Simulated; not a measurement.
System: KCdF$_{3}$, space group Pm-3m, 5 atoms in the cell, a structure borrowed from another compound.

```cif
data_structure
_symmetry_space_group_name_H-M 'P 1'
_symmetry_Int_Tables_number 1
_cell_length_a 4.1669
_cell_length_b 4.1669
_cell_length_c 4.1669
_cell_angle_alpha 90.000
_cell_angle_beta 90.000
_cell_angle_gamma 90.000
_cell_volume 72.35
loop_
_atom_site_label
_atom_site_type_symbol
_atom_site_fract_x
_atom_site_fract_y
_atom_site_fract_z
_atom_site_occupancy
K1 K 0.50000 0.50000 0.50000 1
Cd1 Cd 0.00000 0.00000 0.00000 1
F1 F 0.50000 0.00000 0.00000 1
F2 F 0.00000 0.50000 0.00000 1
F3 F 0.00000 0.00000 0.50000 1
```

DFT with PBE, PAW plane waves, no spin polarisation, 6×6×6 k mesh, Fermi-Dirac smearing of 0.1 eV.

What does the calculation give for the electronic structure? The path is Γ–X–M–Γ–R–X.

The material is gapped. The gap along this path is 3.13 eV and indirect, from the valence-band top at R to the conduction-band bottom at Γ; the smallest direct gap is 5.97 eV, at Γ. Two bands meet at the valence-band top at R: it is doubly degenerate (spin aside). The direct gaps are 8.03 eV at X and 5.97 eV at Γ. By projected weight, the top eV of the valence band is F 2p (65 %) and Cd 4d (35 %).

The structure was built from a prototype or by substitution, so it need not be a known phase. The cell is at 18 GPa in this functional.

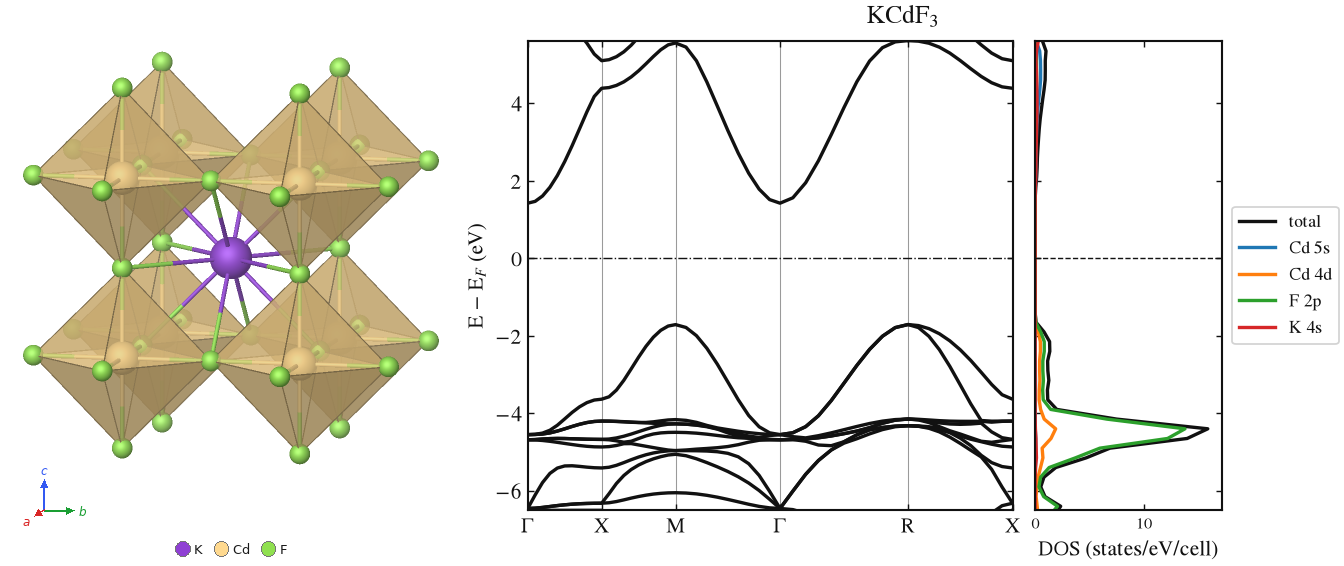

Band structure and density of states, beside the structure. Energies are counted from the Fermi level. The partial curves are projected on Löwdin-orthogonalised atomic shells.

Cost: the run behind this (5 atoms in its input) took 22 s of wall time on one thread (processor not recorded). The program was a development build.
